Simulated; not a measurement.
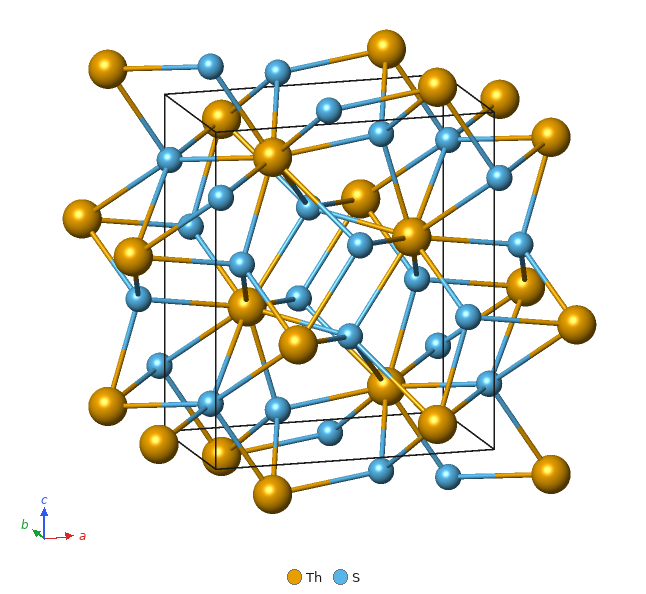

An orthographic ball-and-stick view of the structure, slightly off an axis. The edges of the conventional unit cell are marked. Every bond is drawn to its end, so some atoms lie outside the box.

ThS2, space group Pnma (No. 62), a = 7.280 Å, b = 4.300 Å, c = 8.650 Å, α = 90.00°, β = 90.00°, γ = 90.00°. Its origin is a structure type known for this compound. Earlier steps of the study may have refined or changed the cell and positions. An electronic-structure calculation with the program was run on it.

This one geometry was computed with an electronic-structure code (DFT, plane waves, PAW) at four levels of theory: PBEsol, r2SCAN, LDA and PBE with spin-orbit coupling.

### Which level gives the highest pressure at this volume, and what does that say about its equilibrium volume?

Highest: r2SCAN (0.3 GPa) and PBE with spin-orbit coupling (-0.1 GPa), which points to the largest equilibrium volume. Lowest, with the smallest volume: LDA (-5.7 GPa). Levels within 0.5 GPa of each other can't be told apart.

### How does the band gap change with the level of theory?

LDA: a gap of 0.90 eV on the k-mesh; PBEsol: a gap of 0.93 eV on the k-mesh; PBE with spin-orbit coupling: a gap of 0.97 eV on the k-mesh; r2SCAN: a gap of 1.40 eV on the k-mesh.

### Collect the results in a table.

| level | cutoff (eV) | k-mesh of the run's cell | gap (eV) | pressure (GPa) |
| --- | --- | --- | --- | --- |
| PBEsol | 420 | 4×6×4 | 0.93 | -3.9 |
| r2SCAN | 500 | 4×6×4 | 1.40 | 0.3 |
| LDA | 420 | 4×6×4 | 0.90 | -5.7 |
| PBE with spin-orbit coupling | 420 | 4×6×4 | 0.97 | -0.1 |

Gaps are taken on the k-mesh, the band path or extra points of each run.

Wall time of the runs with 12 atoms in the input: LDA single point, 6.5 s; PBEsol single point, 6.6 s; r2SCAN single point, 12 s; PBE single point with spin-orbit coupling, 58 s. They ran on 8 threads (processor not recorded). This isn't a like-for-like benchmark. The program was a development build.
